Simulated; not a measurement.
## Electronic structure of AgF in real space

```
CELL_PARAMETERS angstrom
4.73690 0.00000 0.00000
-2.36845 4.10227 0.00000
0.00000 0.00000 4.56096
ATOMIC_POSITIONS crystal
Ag 0.00000 0.00000 0.00000
Ag 0.66667 0.33333 0.33333
Ag 0.33333 0.66667 0.66667
F 0.33333 0.66667 0.16667
F 0.00000 0.00000 0.50000
F 0.66667 0.33333 0.83333
```

Space group R-3m; a structure generated by program, which may or may not match a known phase.

These are results of DFT PBE, scalar-relativistic, plane waves, PAW, not measurements.

In a PAW calculation such maps are meaningful between the atoms, not at the nuclei.

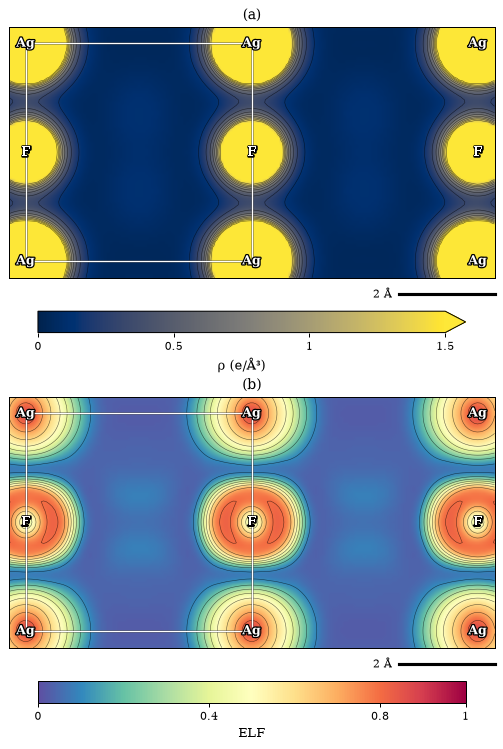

Figure 1. (a) valence electron density; (b) electron localisation function on the (100) plane of the conventional cell.

Q: Describe what can be read from this map.

A: Atoms in the plane: Ag and F.
Ag–F (2.28 Å): ρ is about 0.37 e/Å³ halfway; the ELF is about 0.10 at the midpoint (no localised pair shows between them).
Between the atoms the lowest density in this plane is 0.05 e/Å³.
The features right at Ag lie inside the PAW spheres, where the map follows smoothed inner orbitals and isn't to be read closely.

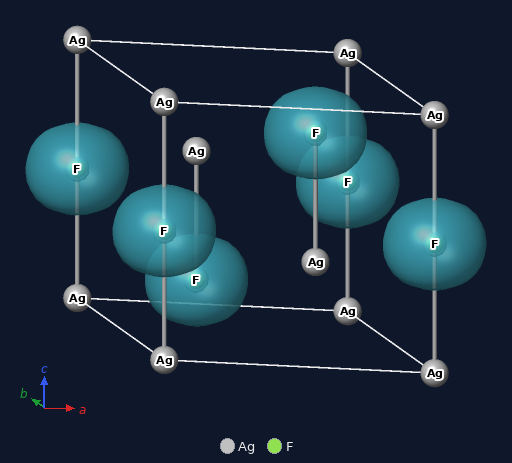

Figure 2. Isosurface of the electron localisation function at 0.6 (cyan), seen slightly off an axis. Core shells and regions of very low density are left out. Sticks mark near contacts.

Q: Identify the bonds, lone pairs and shells in this picture.

A: The surface consists of three regions wrapped around F (the valence shell of each), counted in one cell of 6 atoms. Regions shared between cells count once.

Q: Metal or insulator at this level of theory?

A: It has no gap at the Fermi level at this level of theory.

Q: What Bader charges does the calculation give?

A: Electrons move from Ag towards F. Bader charges: Ag +0.70 and F −0.70 e.

The PBE single point behind this (2 atoms in its input) took 32 s of wall time on one thread of Intel Xeon Platinum 8488C (Sapphire Rapids), with a peak memory of 0.68 GiB. Launch command: `dft run input.yaml --threads 1 --pin off --max-ram 2048MiB --backend cpu --events-out ev --progress --plain --runs-dir out`. The host was shared, and the program was a development build.
